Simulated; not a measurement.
Ru (Im-3m, No. 229): the input geometry of a calculation; the starting structure was generated, so it need not be a known form of this composition.

```cif
data_structure
_symmetry_space_group_name_H-M 'P 1'
_symmetry_Int_Tables_number 1
_cell_length_a 3.0000
_cell_length_b 3.0000
_cell_length_c 3.0000
_cell_angle_alpha 90.000
_cell_angle_beta 90.000
_cell_angle_gamma 90.000
_cell_volume 27.00
loop_
_atom_site_label
_atom_site_type_symbol
_atom_site_fract_x
_atom_site_fract_y
_atom_site_fract_z
_atom_site_occupancy
Ru1 Ru 0.00000 0.00000 0.00000 1
Ru2 Ru 0.50000 0.50000 0.50000 1
```

What will a HAADF-like image along [211] show? Simulated incoherent Z contrast: every atom adds Z^1.7 spread by a probe of 0.50 Å full width; channelling and multiple scattering are left out. The probe carries 15 % of its weight in a tail 2.5 times as wide. The display is stretched by a gamma of 0.8; percentages refer to the linear signal. Shot noise and the speckle of an amorphous layer were added.

The columns repeat on a rectangular net of 0.87 × 2.12 Å (plane group p2mm). All columns are alike (Ru). The shortest distance between visible columns is 0.87 Å in projection. Along the beam the structure repeats every 7.35 Å (by the cell; the image doesn't show it).

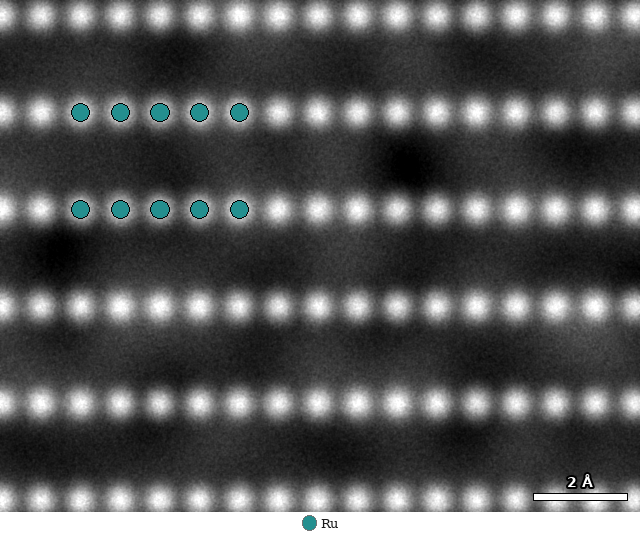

The simulated image, with the columns of the model marked in one corner.

Time and hardware: the PBE single point behind this took 1.1 s (wall time) on 2 threads (processor not recorded). The program was a development build.
